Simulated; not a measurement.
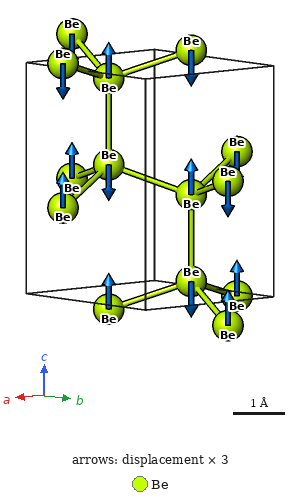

This is a relaxation of solid Be (built on the lonsdaleite_194 type) (coarse preliminary run). The starting structure is drawn; blue arrows show the displacements (the part carried along by the change of the cell is left out), magnified 3 times.

A ball-and-stick model of the cell of the calculation, seen from a free direction.

Case: lonsdaleite type (P6_3/mmc, No. 194).

Level of theory: DFT PBEsol, scalar-relativistic, plane waves, PAW. (plane-wave cutoff 420 eV; k-point mesh 9 × 9 × 4; occupations gaussian; smearing width 0.1 eV; no spin polarisation; cell and atoms relaxed; force threshold 0.04 eV/Å; at most 70 steps)

Describe the change and its energy.

Answer. The largest moves relative to the cell, 0.25 Å, are those of Be atoms. Cell: a = b 2.828 → 3.683 Å (+30.3 %), c 4.665 → 3.966 Å (−15.0 %). Volume +44.3 %. Some distances before and after: Be–Be 2.916 → 1.983 Å, Be–Be 1.734 → 2.127 Å, Be–Be 1.750 → 1.983 Å. New near contacts form: Be–Be (2.92 → 1.98 Å). Among the angles between lasting bonds that change: Be–Be–Be 109.7° → 90.0°, Be–Be–Be 109.3° → 120.0°. The space group (tolerance 0.01 Å) goes from P6_3/mmc (No. 194) to P6/mmm (No. 191). After 11 accepted moves (13 points after the start) the energy has fallen by 1495 meV per atom. Largest force component: 0.42 eV/Å at the start, 0.00021 eV/Å at the end. The pressure goes from 64.15 to 0.04 GPa. At 2 points the geometry stayed and the basis and grid were re-selected for the new cell (energy shift of 10.4 meV per atom at most each time).

Run time: the PBEsol cell relaxation behind this (4 atoms in its input) took 9 s (wall time) on one thread (processor not recorded). The program was a development build.
